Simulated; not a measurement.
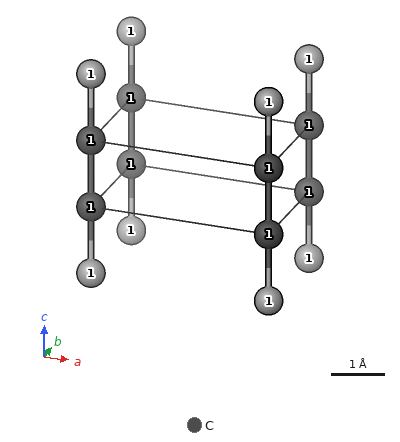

*The starting structure (ball-and-stick view of the cell of the calculation, seen slightly off an axis; neighbours outside the cell are drawn fainter; atoms are numbered from 1 in the order of the input). An atom can appear more than once, as a periodic image.*

**Run report: C, geometry relaxation**

The run: geometry relaxation of C (Cmmm, 1 atom in the cell). Method and program: DFT PBE, scalar-relativistic, plane waves, PAW, no spin polarisation.

The structure was made by a generator, so it may or may not be a known phase. Figures and captions count atoms from 1; the log counts them from 0 in places.

### Input
```yaml
crystal:
  lattice:
    - [2.2026838327, -3.7918703098, 0.0]
    - [2.2026838327, 3.7918703098, 0.0]
    - [0.0, 0.0, 1.282292379]
  atoms:
    - { symbol: C, position: [0.0, 0.0, 0.0] }
basis:
  ecutwfc: 420
kpoints:
  mp_grid: { grid: [14, 14, 42] }
hamiltonian:
  xc: pbe
scf:
  occupations: { method: gaussian, width: 0.1 }
output:
  forces: true
  stress: true
  eigenvalues: true
  write_density: true
  write_potential: true
  elf: true
  volumetric_format: npy
relax:
  adjacent_minimum: "off"
  f_tol: 0.01
  max_steps: 80
  cell: { stress_tol: 0.05 }
```

Run on 1 thread of Intel Xeon @ 2.70GHz, 189 GiB of memory available, shared host.

Launched with:
```bash
dft run input.yaml --threads 1 --pin off --max-ram 2560MiB --backend cpu --events-out ev --progress --plain --runs-dir out
```

### Log
```
Engine: dft, x86_64-unknown-linux-gnu
Pseudopotentials: kind: paw
Pseudopotential: C, paw, valence charge 4, recommended cutoff 420 eV (normal), C.paw
Functional definition: PBE
  parameter kappa = 0.804
  parameter beta = 0.06672455060314922
  exchange = pbe_x(kappa = kappa, mu = beta*pi^2/3)
  correlation = pbe_c(beta = beta)
Crystal: 1 atoms, lattice volume = 21.420 Å³
Basis set: ecut = 420 eV, 431 PW (Γ), exchange–correlation on 60×60×18 points (8 copies of the dense FFT grid, shifted against one another)
Bands: 6, of which v1, the nominal top of the filled ones, is band 2 counted from 1 (1 counted from 0)
Symmetry: 8 space group operations
Space group: Cmmm (ITA 65), of the structure as read, at distance tolerance 2.8e-5 Å
k-points: 1254 of 8232
Non-local potential: C, projectors of the file, l = 0: 2, l = 1: 2, l = 2: 1
PAW form: soft (Blöchl's): semilocal exchange-correlation on the pseudo side does not see the compensation charge
PAW one-centre angular grid: C, 110 points (default); XC on 64 Gauss nodes
Initial density: superposition of atomic densities (neutral atoms: chi_scale 0, normalization atom), corrected by the library's trained network
Initial wavefunctions: pseudopotential atomic-orbital guess
Functional: x = pbe(κ = 0.804, μ = 0.2195149727645171), c = pbe(β = 0.06672455060314922)
SCF iter   1: F=—  HF=-249.972322 eV  |F-HF|=—  |Δ(HF+E_count)|=         —  Δρ=5.63e-3  dr2=2.27e-3  ethr=1.77e-3  ⟨swp⟩=4.7  Hψ=63887  notcnv=0
preconditioner: auto → none  [insulator: Δε(μ)=0.599 eV  Ē_g=19.544 eV  σ=0.100 eV  W_gap=1.00  n_scr=6 (ndim 8)  ℏωp=16.0 eV  f_vac=0.352  D(μ)=0.00/eV (n_scr^D=0)  ε∞_Penn≈1.7]
SCF iter   2: F=—  HF=-249.973606 eV  |F-HF|=—  |Δ(HF+E_count)|=   1.28e-3  Δρ=2.75e-3  dr2=5.41e-4  ethr=5.67e-5  ⟨swp⟩=2.1  Hψ=20458  notcnv=0  defer=434
SCF iter   3: F=—  HF=-249.974033 eV  |F-HF|=—  |Δ(HF+E_count)|=   4.27e-4  Δρ=8.08e-5  dr2=4.27e-7  ethr=1.35e-5  ⟨swp⟩=2.1  Hψ=10682  notcnv=0  defer=434
SCF iter   4: F=—  HF=-249.974026 eV  |F-HF|=—  |Δ(HF+E_count)|=   7.44e-6  Δρ=2.51e-5  dr2=4.76e-8  ethr=1.07e-8  ⟨swp⟩=2.2  Hψ=9488  notcnv=0  defer=434
iter 5 did not close the SCF: its close was put off for the readings that it lacked (scf_convergence_deferred on its scf_iter line)
SCF iter   5: F=-249.974026 eV  HF=-249.974026 eV  |F-HF|=3.52e-9  |Δ(HF+E_count)|=   1.15e-7  Δρ=4.86e-6  dr2=3.20e-9  ethr=1.19e-9  ⟨swp⟩=2.1  Hψ=9270  notcnv=0  defer=434
SCF iter   6: F=-249.974026 eV  HF=-249.974026 eV  |F-HF|=8.62e-11  |Δ(HF+E_count)|=   4.54e-9  Δρ=2.15e-6  dr2=6.40e-10  ethr=7.99e-11  ⟨swp⟩=6.7  Hψ=37155  notcnv=0
the search or the solves at the SCF's close seem to have found levels that the self-consistency loop had missed (the run counts 1). By its estimate they hold under 1e-12 electrons; where the run keeps them, the occupations were computed again with them
SCF 1 converged in 6 iterations: F = -249.974026 eV  dr2 = 6.40e-10
  greatest PAW one-centre occupation: 0.693 electrons in one spin orbital (limit 2), on the C atom at site 0 (counted from 0), in its partial waves of l = 0
relax step   1: F+E_penalty+E_count = -249.97402576 eV  Δ(F+E_penalty+E_count) = +0.000e0 eV  max|allowed force component| = 0.000e0 eV/Å  Δτ_max = 0.0000 Å  P = +0.014 GPa  Ω = 21.420 Å³  (6 SCF iters, dr2 threshold 1.00e-7 eV, accepted)
Initial density: handed on by an earlier stage of this run
Initial wavefunctions: pseudopotential atomic-orbital guess (no wavefunctions were taken with the density)
iter 1 solved again at ethr=1.57e-7 eV; its pass at ethr=3.10e-3 eV (dr2=6.27e-6 eV) is discarded
SCF iter   1: F=—  HF=-249.974034 eV  |F-HF|=—  |Δ(HF+E_count)|=         —  Δρ=2.51e-6  dr2=7.97e-10  ethr=1.57e-7  ⟨swp⟩=2.9  Hψ=85680  notcnv=0
eigensolver tolerance schedule: the retry pair's looser diagonalisation over-reported the residual by 7863.48 of it (diagonalisation noise at 0.66 of the residual, at the tolerance the schedule requests for it); recorded, not acted on — ethr = c·dr2/N_el stays at c = 1.0e-1
preconditioner: auto → none  [insulator: Δε(μ)=0.601 eV  Ē_g=19.568 eV  σ=0.100 eV  W_gap=1.00  n_scr=6 (ndim 8)  ℏωp=16.0 eV  f_vac=0.341  D(μ)=0.00/eV (n_scr^D=0)  ε∞_Penn≈1.7]
SCF iter   2: F=—  HF=-249.974026 eV  |F-HF|=—  |Δ(HF+E_count)|=   8.07e-6  Δρ=7.34e-7  dr2=3.55e-11  ethr=1.99e-11  ⟨swp⟩=2.8  Hψ=11555  notcnv=0
SCF iter   3: F=-249.974026 eV  HF=-249.974026 eV  |F-HF|=4.49e-11  |Δ(HF+E_count)|=  1.65e-10  Δρ=3.18e-7  dr2=6.84e-12  ethr=1.00e-12  ⟨swp⟩=6.3  Hψ=35996  notcnv=0
SCF 2 converged in 3 iterations: F = -249.974026 eV  dr2 = 6.84e-12
relax step   2: F+E_penalty+E_count = -249.97402576 eV  Δ(F+E_penalty+E_count) = -1.982e-10 eV  max|allowed force component| = 0.000e0 eV/Å  Δτ_max = 0.0000 Å  P = +0.015 GPa  Ω = 21.420 Å³  stress off target by 4.14e-2 GPa  SCF on the basis re-selected at this cell (its energy is not comparable with the rows above)  (3 SCF iters)
basis re-selected at this cell: Δ(F+E_penalty+E_count) = -1.982e-10 eV, ΔP = +0.000 GPa vs the last step (what re-selecting the basis moved, of the pressure what is left beyond the Pulay correction that the steps carried, after the strain that the cell walked since its last selection, with what the two solves' SCF thresholds leave and, on support functions, any second-order correction that the steps lacked; it is no measure of the basis error at this ecutwfc). This SCF's stress stands 4.14e-2 GPa from its target on what of the cell is left free (relax.cell.stress_tol is 5.00e-2 GPa) and its largest allowed force component is 0.00e0 eV/Å (relax.f_tol is 1.00e-2 eV/Å): within both
SCF converged after 3 iterations
Free energy (F): -249.974026 eV
Harris-Foulkes:  -249.974026 eV  (|F-HF|=4.49e-11)
Internal energy: -249.974026 eV  (E = F + TS)
E sigma→0 (E₀):  -249.974026 eV
Entropy (-TS):   -0.000000 eV (-0.000 meV/atom)
Fermi energy:    -0.493002 eV
--- Per-component energies (eV) ---
  E_band       = -35.022334
  E_kinetic    = 88.441443
  E_local      = -253.699056  (includes V_loc(G=0)·N_el)
  E_nonlocal   = 27.915175
  E_hartree    = 83.384187
  E_xc         = -46.671277
  E_vxc        = -57.563854  (∫ρ·V_xc dr)
  E_paw        = -99.421760  (= ΣΔE_a)
  E_vpaw       = -6.884427  (= ΣTr[D̂ρ^β])
  E_aug_tail   = 0.000008  (compensation charges beyond the density's cutoff)
  E_ewald      = -49.922747
  E_smearing   = -0.000000  (= −TS)
  E_closure    = 0.000000  (closes the sum)
  Σ components = -249.974026   (vs F -249.974026, Δ=0.00e0)
--- Forces (eV/Å), atoms counted from 1 ---
  atom   1  C      0.00000000     0.00000000     0.00000000
  max |Σ_I F_I| component: 0.00e0 eV/Å
--- Stress (GPa, compression-positive) ---
        0.036740       0.000000       0.000000
        0.000000       0.041395       0.000000
        0.000000       0.000000      -0.034612
  P = ⅓ Tr σ = 0.0145 GPa (0.145 kbar)
--- Band table (eV; the first three rows and the last of 1254) ---
  k-point 0: bands = ["-16.7903", "-5.6170", "-5.6128", "3.3368", "9.3730", "9.4409"]
  k-point 1: bands = ["-16.7607", "-5.5681", "-5.5637", "3.3818", "9.4248", "9.4927"]
  k-point 2: bands = ["-16.6721", "-5.4211", "-5.4169", "3.5167", "9.5802", "9.6481"]
  k-point 1253: bands = ["-9.5555", "8.1242", "10.5986", "10.6823", "21.5781", "22.8224"]
--- Relaxed structure (1 steps of the walk, 1 accepted, 1 SCFs on fresh bases) ---
  F+E_penalty+E_count = -249.97402576 eV   max|allowed force component| = 0.000e0 eV/Å   (the final SCF, on the basis selected at the relaxed cell)
  cell:  # Å, volume = 21.4202 Å³
    - [2.2026838327, -3.7918703098, 0.0]
    - [2.2026838327, 3.7918703098, 0.0]
    - [0.0, 0.0, 1.282292379]
  atoms:
    - { symbol: C, position: [0.0, 0.0, 0.0] }
```

### Trajectory as extended XYZ (Å, eV, eV/Å), 2 frames, from step=1 to step=2
```
1
Lattice="2.2027 -3.7919 0.0000 2.2027 3.7919 0.0000 0.0000 0.0000 1.2823" Properties=species:S:1:pos:R:3:forces:R:3 step=1 energy=-249.97403 pressure_GPa=0.01
C     0.0000    0.0000    0.0000    0.0000   0.0000   0.0000
1
Lattice="2.2027 -3.7919 0.0000 2.2027 3.7919 0.0000 0.0000 0.0000 1.2823" Properties=species:S:1:pos:R:3:forces:R:3 step=2 energy=-249.97403 pressure_GPa=0.01
C     0.0000    0.0000    0.0000    0.0000   0.0000   0.0000
```

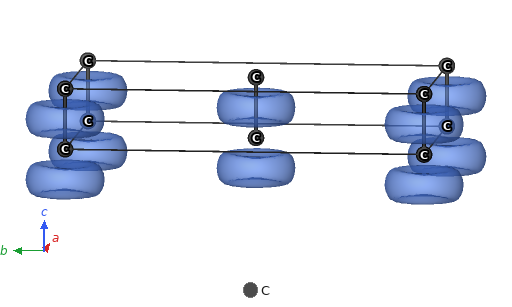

*Isosurface of the ELF at 0.75 (blue), seen at an oblique angle. Core shells and regions of very low density are left out. Sticks mark near contacts. The outline is the cell set on symmetry axes.*

Along the contacts the grid gives the following. C–C (1.28 Å): the ELF peaks at about 0.90 between the atoms (inside overlapping PAW spheres, so only a guide) (a double or triple bond). The plotted fields are those of the smooth pseudo-waves, so they aren't physical inside the PAW spheres.

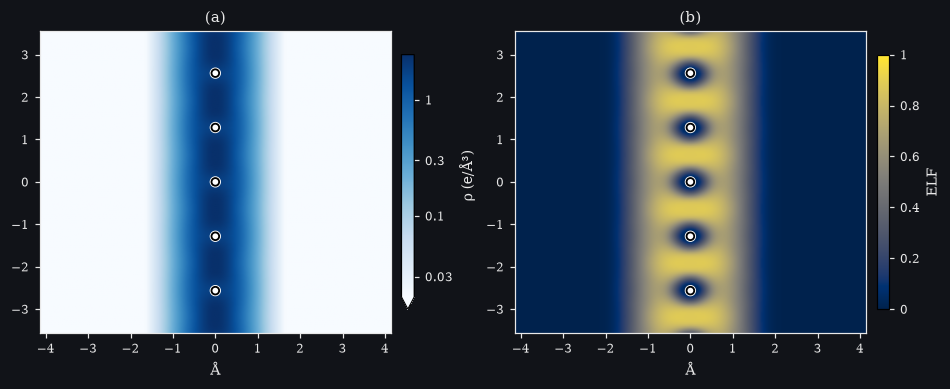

*(a) valence electron density; (b) electron localisation function on the (100) plane of the conventional cell. Circles mark the nuclei in the plane (C).*

Atoms in the plane: C. C–C (1.28 Å): the density is about 2.5 e/Å³ at the midpoint, a local maximum along the line; the ELF peaks at about 0.90 between the atoms (inside overlapping PAW spheres, so only a guide) (a double or triple bond). Away from the nuclei the density in this plane falls to 0.002 e/Å³ at its lowest.

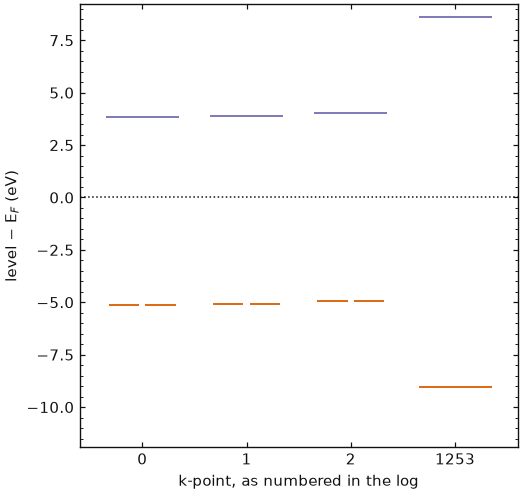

*Kohn–Sham levels near the Fermi level (dotted) at the few k-points that the log prints; levels within 0.02 eV of each other stand side by side.*

The system is metallic on the full mesh.

### Key numbers

```json
{"quantity": "outcome", "value": "converged"}
{"quantity": "space group (tolerance 0.01 Å)", "value": "Cmmm (65)"}
{"quantity": "electrons treated", "value": "4"}
{"quantity": "free energy", "value": "−249.9740 eV"}
{"quantity": "Fermi energy", "value": "−0.493 eV"}
{"quantity": "gap on the k-point mesh", "value": "none (metallic)"}
{"quantity": "pressure", "value": "0.01 GPa"}
{"quantity": "final volume", "value": "21.42 Å³"}
{"quantity": "largest force (length of the vector) at the end", "value": "under 0.001 eV/Å"}
{"quantity": "final cell", "value": "a = 4.385 Å, b = 4.385 Å, c = 1.282 Å, α = 90.00°, β = 90.00°, γ = 119.70°"}
{"quantity": "wall time", "value": "24 s"}
{"quantity": "peak memory", "value": "0.57 GiB"}
```
